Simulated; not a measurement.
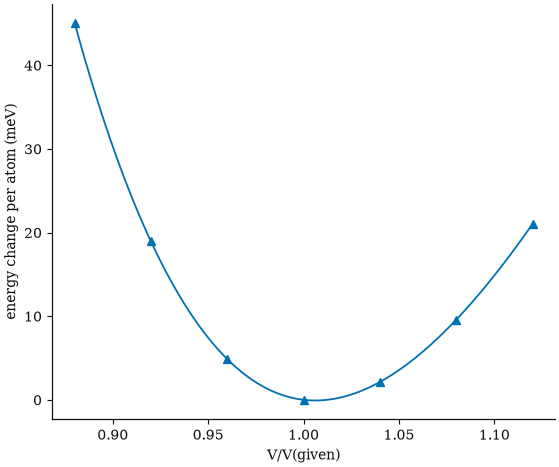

The picture above shows the energy change per atom against V/V(given).

Calculation: plane-wave DFT, scalar-relativistic PAW made under PBE with cores redone for the functional, no dispersion; the given relaxed cell is scaled uniformly, energy at zero smearing counts from the unscaled cell, pressure at the given Fermi-Dirac smearing is positive in compression. Level: revPBE, no spin polarisation.

> For which of these solids was it computed?
A. Cd, Pm-3m (No. 221), 28.2 Å³/atom
B. K, P6/mmm (No. 191), 80.2 Å³/atom
C. V, P6/mmm (No. 191), 13.9 Å³/atom

A, Cd: energy change per atom from 0.00 meV to 45.05 meV, V0 28.38 Å³/atom, B0 23.8 GPa. The others give: V, energy change per atom from 0 meV to 122 meV, V0 13.88 Å³/atom, B0 168 GPa; K, energy change per atom from 0.00 meV to 13.33 meV, V0 80.21 Å³/atom, B0 3.04 GPa.

Timing: 21 timed runs behind this (revPBE equation of state) took 1.5 to 4.5 s of wall time each (median 2.7 s), on 2 threads (processor not recorded). The program was a development build.
